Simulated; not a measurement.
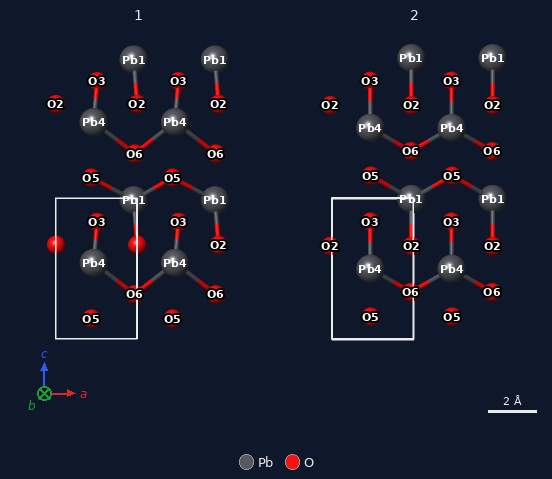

Two geometries of a crystal of PbO₂ (built on the CdI2 type) (coarse preliminary run), drawn at one scale. One is the start of a relaxation, the other its converged end. A ball-and-stick model of the cell of the calculation, reduced to other axes, repeated 2 × 1 × 2 with one cell outlined, seen along the b axis. Lengths and directions refer to the drawn axes.

These are results of an electronic-structure code, DFT PBE, scalar-relativistic, plane waves, PAW, not measurements. Set-up: plane-wave cutoff 420 eV; k-point mesh 8 × 8 × 5; occupations gaussian; smearing width 0.05 eV; no spin polarisation; cell and atoms relaxed; force threshold 0.02 eV/Å; at most 80 steps.

### Which of the two is the end point?

Structure 2 is the relaxed one. Case: atoms moved at random (sigma 0.1 Å), then relaxed. Pb4 moves most relative to the cell: 0.26 Å along [1 −1 −3]. Largest moves by element: Pb 0.26 Å, O 0.17 Å. The drawn cell changes as follows: a 3.416 → 3.417 Å (0.0 %), b 5.318 → 5.314 Å (−0.1 %), c 5.916 → 5.921 Å (+0.1 %), α 90.0° → 90.6°, γ 90.0° → 89.7°; the volume changes by +0.1 %. Some distances before and after: Pb4–O5 2.600 → 2.241 Å, O3–Pb4 1.945 → 2.241 Å, Pb1–O3 2.044 → 2.240 Å, Pb4–O6 2.429 → 2.240 Å. Bond angles that change, for instance: O2–Pb4–O6 166.4° → 180.0°, O2–Pb4–O6 168.1° → 180.0°, Pb1–O2–Pb4 89.3° → 99.4°. The space group (tolerance 0.01 Å) goes from P1 (No. 1) to P-1 (No. 2). Over 4 accepted moves (5 points after the start) the energy falls by 245 meV per atom. Largest force component: 7.7 eV/Å at the start, 0.0065 eV/Å at the end. Pressure: 6.07 GPa at the start and −0.11 GPa at the end. At 1 point the geometry stayed and the basis and grid were re-selected for the new cell (energy shift of less than 0.05 meV per atom at most each time). The run took 3.2 min on 2 threads of Arm Neoverse V2, with other jobs on the host, peak memory 0.68 GiB.

Limits of the set-up: without a dispersion correction the spacing of layers or molecules that only dispersion holds together is unreliable.
